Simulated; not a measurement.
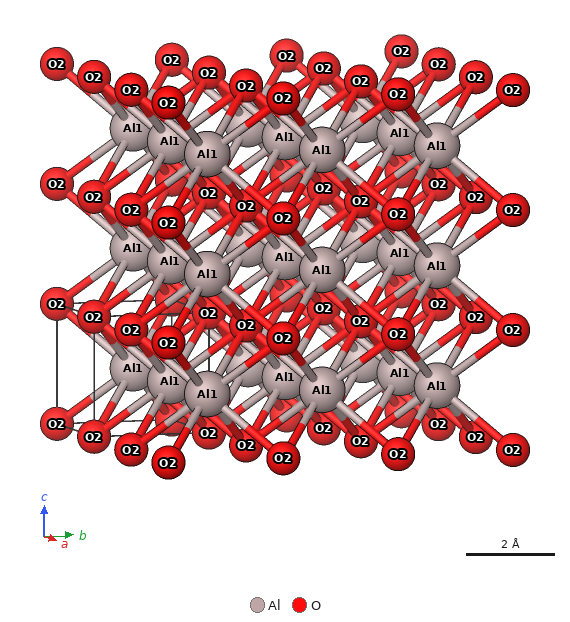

The structure of run A (ball-and-stick view of the cell of the calculation, repeated 3 × 3 × 3, seen slightly off an axis; atoms are numbered from 1 in the order of the input). An atom can appear more than once, as a periodic image. Near neighbours in the periodic cell (some may lie outside the picture): Al has 8 O at 2.40 Å; O has 8 Al at 2.40 Å.

# What a change does: geometry relaxation on AlO

System: AlO (Pm-3m, 2 atoms in the cell).
Method of run A: Kohn-Sham DFT of a periodic cell, PBE0, built-in PAW, no spin polarisation.

The structure was built on a prototype by a generator; it need not be a known phase. Text and figures count atoms from 1; the logs count them from 0 in places.

## Input file, run A
```yaml
crystal:
  lattice:
    - [2.76919, 0.0, 0.0]
    - [0.0, 2.76919, 0.0]
    - [0.0, 0.0, 2.76919]
  atoms:
    - { symbol: Al, position: [0.5, 0.5, 0.5] }
    - { symbol: O, position: [0.0, 0.0, 0.0] }
hamiltonian:
  xc: pbe0
  pseudopotentials: { kind: paw }
kpoints:
  mp_grid: { grid: [5, 5, 5] }
scf:
  occupations: { method: fermi_dirac, width: 0.05 }
output:
  forces: true
  stress: true
  eigenvalues: true
relax:
  f_tol: 0.01
  max_steps: 40
  cell: { stress_tol: 0.05 }
```

Hardware: 1 × NVIDIA H100 80GB HBM3, 2 threads of AMD EPYC (Zen 3), 144 GiB of memory available, shared host.

## Output, shortened to warnings, some set-up lines, iterations and results (run A)
```
Basis set: ecut = 420 eV, 437 PW (Γ), exchange–correlation on 40×40×40 points (8 copies of the dense FFT grid, shifted against one another)
Symmetry: 48 space group operations
k-points: 10 of 125
Initial density: superposition of atomic densities (neutral atoms: chi_scale 0, normalization atom), corrected by the library's trained network
[...]
SCF iter   1: F=—  HF=-1103.866530 eV  |F-HF|=—  |Δ(HF+E_count)|=         —  Δρ=8.24e-3  dr2=1.42e-2  ethr=1.77e-3  ⟨swp⟩=7.1  Hψ=431  notcnv=0
SCF iter   2: F=—  HF=-1103.863713 eV  |F-HF|=—  |Δ(HF+E_count)|=   2.82e-3  Δρ=2.75e-3  dr2=1.81e-3  ethr=1.58e-4  ⟨swp⟩=2.6  Hψ=180  notcnv=0  defer=1
SCF iter   3: F=—  HF=-1103.863477 eV  |F-HF|=—  |Δ(HF+E_count)|=   2.36e-4  Δρ=2.61e-4  dr2=4.30e-6  ethr=5.37e-8  ⟨swp⟩=3.7  Hψ=367  notcnv=0
SCF iter   4: F=—  HF=-1103.863484 eV  |F-HF|=—  |Δ(HF+E_count)|=   6.77e-6  Δρ=3.83e-5  dr2=2.45e-7  ethr=4.78e-8  ⟨swp⟩=2.1  Hψ=140  notcnv=0
SCF iter   5: F=—  HF=-1103.863484 eV  |F-HF|=—  |Δ(HF+E_count)|=   1.94e-7  Δρ=5.66e-6  dr2=3.28e-9  ethr=2.72e-9  ⟨swp⟩=4.0  Hψ=187  notcnv=0
[... 121 lines ...]
SCF 17 converged in 2 iterations: F = -1103.775225 eV  dr2 = 2.04e-12
SCF iter   1: F=—  HF=-1103.775225 eV  |F-HF|=—  |Δ(HF+E_count)|=         —  Δρ=1.17e-7  dr2=3.00e-12  ethr=2.22e-12  ⟨swp⟩=13.7  Hψ=497  notcnv=0
SCF iter   2: F=-1103.775225 eV  HF=-1103.775225 eV  |F-HF|=6.82e-13  |Δ(HF+E_count)|=  6.82e-13  Δρ=8.96e-8  dr2=6.57e-13  ethr=1.00e-12  ⟨swp⟩=2.0  Hψ=137  notcnv=0
SCF 18 converged in 2 iterations: F = -1103.775225 eV  dr2 = 6.57e-13
relax step   7: F+E_penalty+E_count = -1103.77522499 eV  Δ(F+E_penalty+E_count) = -2.547e-11 eV  max|allowed force component| = 8.423e-32 eV/Å  Δτ_max = 0.0000 Å  P = -0.005 …
basis re-selected at this cell: Δ(F+E_penalty+E_count) = -2.547e-11 eV, ΔP = -0.003 GPa vs the last step (what re-selecting the basis moved, of the pressure what is left beyond the Pulay correction that the steps carried, after the strain that the cell walked since its last selection, with what the …
hybrid SCF converged: 2 outer / 4 inner (+0 warm-up), last move |dexx| = 1.56e-13 eV, tail = 1.50e-12 eV
Stability not checked: this state was not tested for a lower state beside it, because the functional holds exact exchange (a hybrid, or Hartree-Fock), whose exchange loop this test does not read (fock_operator; see scf.lower_state_search)
Free energy (F): -1103.775225 eV
Frozen-core exchange: fock
Harris-Foulkes:  -1103.775225 eV  (|F-HF|=6.82e-13)
Internal energy: -1103.772135 eV  (E = F + TS)
E sigma→0 (E₀):  -1103.773680 eV
Entropy (-TS):   -0.003090 eV (-1.545 meV/atom)
Fermi energy:    11.181249 eV
--- Per-component energies (eV) ---
  E_band       = 0.639418
  E_kinetic    = 198.617312
  E_local      = -340.645888  (includes V_loc(G=0)·N_el)
  E_nonlocal   = 56.770931
  E_hartree    = 132.626979
  E_xc         = -88.492608
  E_vxc        = -96.286020  (∫ρ·V_xc dr)
  E_exx        = -25.949270  (= α·E_x^exact, valence–valence)
  E_paw        = -623.723390  (= ΣΔE_a)
  E_vpaw       = -31.174618  (= ΣTr[D̂ρ^β])
  E_aug_tail   = 0.002268  (compensation charges beyond the density's cutoff)
  E_ewald      = -412.909082
  E_core_change = -0.069389  (= ΣΔE_core)
  E_smearing   = -0.003090  (= −TS)
  E_closure    = -0.000000  (closes the sum)
  Σ components = -1103.775225   (vs F -1103.775225, Δ=2.27e-13)
--- Forces (eV/Å), atoms counted from 1 ---
  atom   1  Al    -0.00000000    -0.00000000    -0.00000000
  atom   2  O     -0.00000000    -0.00000000     0.00000000
  max |Σ_I F_I| component: 2.92e-31 eV/Å
--- Stress (GPa, compression-positive) ---
       -0.004666       0.000000       0.000000
        0.000000      -0.004666       0.000000
        0.000000       0.000000      -0.004666
  P = ⅓ Tr σ = -0.0047 GPa (-0.047 kbar)
--- Relaxed structure (5 steps of the walk, 5 accepted, 2 SCFs on fresh bases) ---
  F+E_penalty+E_count = -1103.77522499 eV   max|allowed force component| = 8.423e-32 eV/Å   (the final SCF, on the basis selected at the relaxed cell)
  cell:  # Å, volume = 20.3397 Å³
[...]
```

The input of run B differs as follows (lines with − go, lines with + come):
```diff
-  xc: pbe0
+  xc: b3lyp
```

How does run B compare with run A?

The total energies belong to different methods, so their difference says nothing on which is more stable or more accurate. The volume per atom goes from 10.17 to 10.50 Å³. The functional changes from PBE0 to b3lyp.

## Output, shortened to warnings, some set-up lines, iterations and results (run B)
```
Basis set: ecut = 420 eV, 437 PW (Γ), exchange–correlation on 40×40×40 points (8 copies of the dense FFT grid, shifted against one another)
Symmetry: 48 space group operations
k-points: 10 of 125
Initial density: superposition of atomic densities (neutral atoms: chi_scale 0, normalization atom), corrected by the library's trained network
[...]
SCF iter   1: F=—  HF=-1108.747240 eV  |F-HF|=—  |Δ(HF+E_count)|=         —  Δρ=1.48e-2  dr2=3.27e-2  ethr=1.77e-3  ⟨swp⟩=7.1  Hψ=428  notcnv=0
SCF iter   2: F=—  HF=-1108.741218 eV  |F-HF|=—  |Δ(HF+E_count)|=   6.02e-3  Δρ=4.83e-3  dr2=4.05e-3  ethr=3.63e-4  ⟨swp⟩=2.3  Hψ=183  notcnv=0
SCF iter   3: F=—  HF=-1108.741011 eV  |F-HF|=—  |Δ(HF+E_count)|=   2.07e-4  Δρ=5.24e-4  dr2=2.15e-5  ethr=2.33e-7  ⟨swp⟩=3.0  Hψ=410  notcnv=0
SCF iter   4: F=—  HF=-1108.741046 eV  |F-HF|=—  |Δ(HF+E_count)|=   3.53e-5  Δρ=1.47e-4  dr2=4.82e-6  ethr=2.33e-7  ⟨swp⟩=3.0  Hψ=164  notcnv=0
SCF iter   5: F=—  HF=-1108.741045 eV  |F-HF|=—  |Δ(HF+E_count)|=   7.64e-7  Δρ=2.97e-5  dr2=1.85e-7  ethr=5.36e-8  ⟨swp⟩=2.2  Hψ=141  notcnv=0
[... 84 lines ...]
SCF 14 converged in 2 iterations: F = -1109.136607 eV  dr2 = 5.10e-12
SCF iter   1: F=—  HF=-1109.136607 eV  |F-HF|=—  |Δ(HF+E_count)|=         —  Δρ=2.83e-7  dr2=4.98e-12  ethr=2.22e-12  ⟨swp⟩=13.4  Hψ=491  notcnv=0
SCF iter   2: F=-1109.136607 eV  HF=-1109.136607 eV  |F-HF|=4.55e-13  |Δ(HF+E_count)|=  2.27e-12  Δρ=1.44e-7  dr2=1.40e-12  ethr=1.00e-12  ⟨swp⟩=2.0  Hψ=137  notcnv=0
SCF 15 converged in 2 iterations: F = -1109.136607 eV  dr2 = 1.40e-12
relax step   6: F+E_penalty+E_count = -1109.13660716 eV  Δ(F+E_penalty+E_count) = -3.070e-11 eV  max|allowed force component| = 1.828e-31 eV/Å  Δτ_max = 0.0000 Å  P = -0.002 …
basis re-selected at this cell: Δ(F+E_penalty+E_count) = -3.070e-11 eV, ΔP = -0.001 GPa vs the last step (what re-selecting the basis moved, of the pressure what is left beyond the Pulay correction that the steps carried, after the strain that the cell walked since its last selection, with what the …
hybrid SCF converged: 2 outer / 4 inner (+0 warm-up), last move |dexx| = 4.26e-13 eV, tail = 3.26e-12 eV
Stability not checked: this state was not tested for a lower state beside it, because the functional holds exact exchange (a hybrid, or Hartree-Fock), whose exchange loop this test does not read (fock_operator; see scf.lower_state_search)
Free energy (F): -1109.136607 eV
Frozen-core exchange: fock
Harris-Foulkes:  -1109.136607 eV  (|F-HF|=4.55e-13)
Internal energy: -1109.133516 eV  (E = F + TS)
E sigma→0 (E₀):  -1109.135062 eV
Entropy (-TS):   -0.003091 eV (-1.545 meV/atom)
Fermi energy:    10.723085 eV
--- Per-component energies (eV) ---
  E_band       = 3.585010
  E_kinetic    = 197.902786
  E_local      = -349.510777  (includes V_loc(G=0)·N_el)
  E_nonlocal   = 58.577749
  E_hartree    = 136.050007
  E_xc         = -93.073224
  E_vxc        = -100.356153  (∫ρ·V_xc dr)
  E_exx        = -20.751659  (= α·E_x^exact, valence–valence)
  E_paw        = -629.789005  (= ΣΔE_a)
  E_vpaw       = -33.627638  (= ΣTr[D̂ρ^β])
  E_aug_tail   = 0.002328  (compensation charges beyond the density's cutoff)
  E_ewald      = -408.511115
  E_core_change = -0.030605  (= ΣΔE_core)
  E_smearing   = -0.003091  (= −TS)
  E_closure    = -0.000000  (closes the sum)
  Σ components = -1109.136607   (vs F -1109.136607, Δ=2.27e-13)
--- Forces (eV/Å), atoms counted from 1 ---
  atom   1  Al     0.00000000     0.00000000     0.00000000
  atom   2  O     -0.00000000     0.00000000     0.00000000
  max |Σ_I F_I| component: 3.90e-31 eV/Å
--- Stress (GPa, compression-positive) ---
       -0.001877       0.000000       0.000000
        0.000000      -0.001877      -0.000000
        0.000000      -0.000000      -0.001877
  P = ⅓ Tr σ = -0.0019 GPa (-0.019 kbar)
--- Relaxed structure (4 steps of the walk, 4 accepted, 2 SCFs on fresh bases) ---
  F+E_penalty+E_count = -1109.13660716 eV   max|allowed force component| = 1.828e-31 eV/Å   (the final SCF, on the basis selected at the relaxed cell)
  cell:  # Å, volume = 21.0038 Å³
[...]
```

## The two runs side by side

```csv
quantity,run A,run B
outcome,converged,converged
free energy per atom (eV),−551.8876,−554.5683
"energy per atom, smearing taken to zero (eV)",−551.8868,−554.5675
gap on the mesh (eV),0.00,0.00
pressure (GPa),0.00,0.00
volume per atom (Å³),10.17,10.50
largest force (eV/Å),0.000,0.000
irreducible k-points,10,10
wall time (shared host),33 s,25 s
```

For both runs: The cell holds an odd number of electrons but the run has no spin polarisation. For run B: Points of doubt noted for this run: forces on files of another functional.
